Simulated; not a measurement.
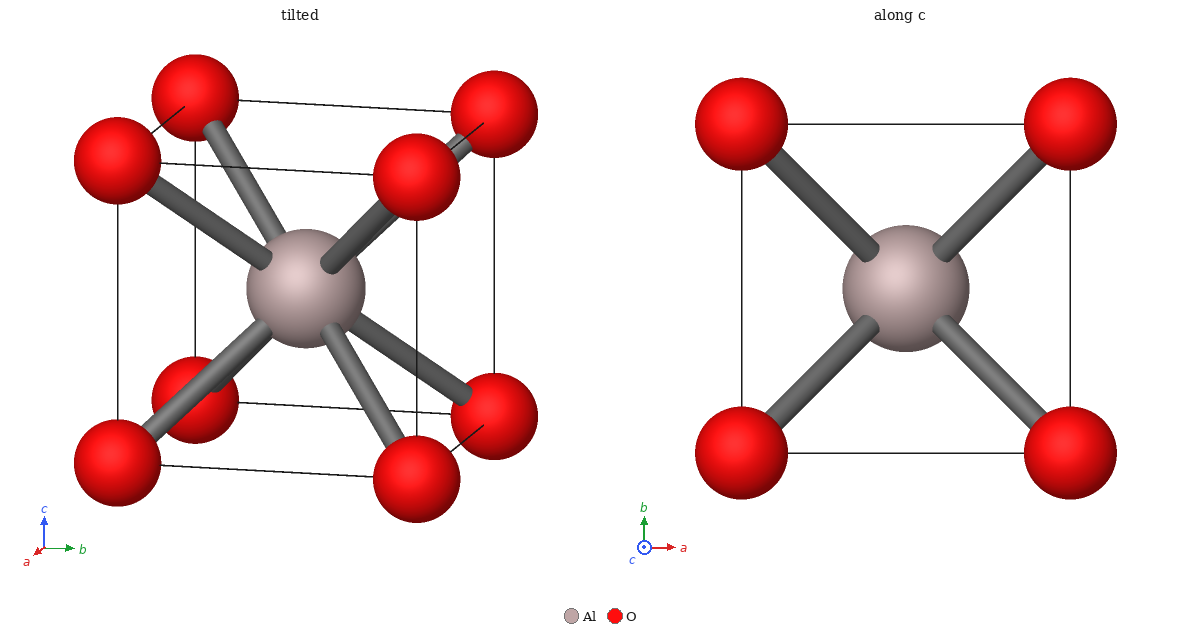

A ball-and-stick rendering, viewed slightly off an axis and along the c axis. Lines trace the edges of the conventional unit cell. Cell: a = 2.77 Å, b = 2.77 Å, c = 2.77 Å, α = 90.00°, β = 90.00°, γ = 90.00°.

Origin of the cell: a random cell made by a generator, so it need not be a real form of the compound. Earlier steps of the study may have refined or changed the cell and positions. It went into a calculation with the program.

### What can be read from this drawing?

Formula: AlO. The lattice is primitive cubic and the space group Pm-3m (No. 221). In terms of structure types, this is caesium chloride (CsCl, B2) type. Atoms per cell: 2 (1 Al, 1 O). Neighbours within bonding distance: Al 8 and O 8.

Theory: DFT PBE, scalar-relativistic, plane waves, PAW. Numerical settings: wavefunction cutoff 420 eV, a 20×20×20 mesh of k-points, Gaussian smearing of 0.1 eV, no spin polarisation.

### Metal or not?

No gap: in this calculation bands cross the Fermi level.

### What net charge does each kind of atom have (Bader)?

Al +1.61 e; O -1.61 e.

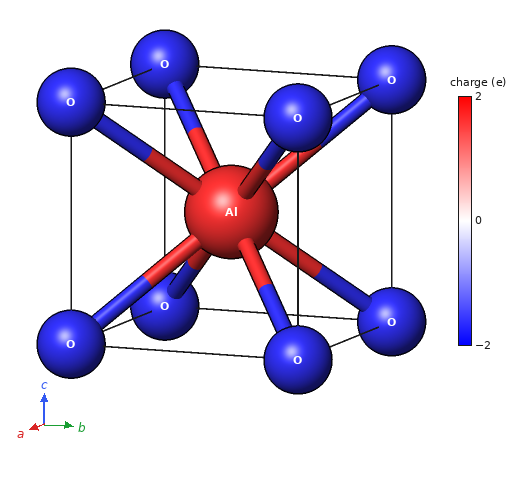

The atoms coloured by those charges. The run's cell of 2 atoms is drawn.

### Is the structure in equilibrium?

Yes. All forces vanish to within 0.01 eV/Å. The pressure is 0.0 GPa, close to zero.

The PBE single point behind this (2 atoms in its input) took 21 s (wall time) on one thread of Intel Xeon Platinum 8223CL (Skylake/Cascade Lake), with a peak memory of 0.4 GiB. Command: `dft run input.yaml --threads 1 --pin off --max-ram 2048MiB --backend cpu --events-out ev --progress --plain --runs-dir out`. The host was shared with other jobs. The program was a development build.
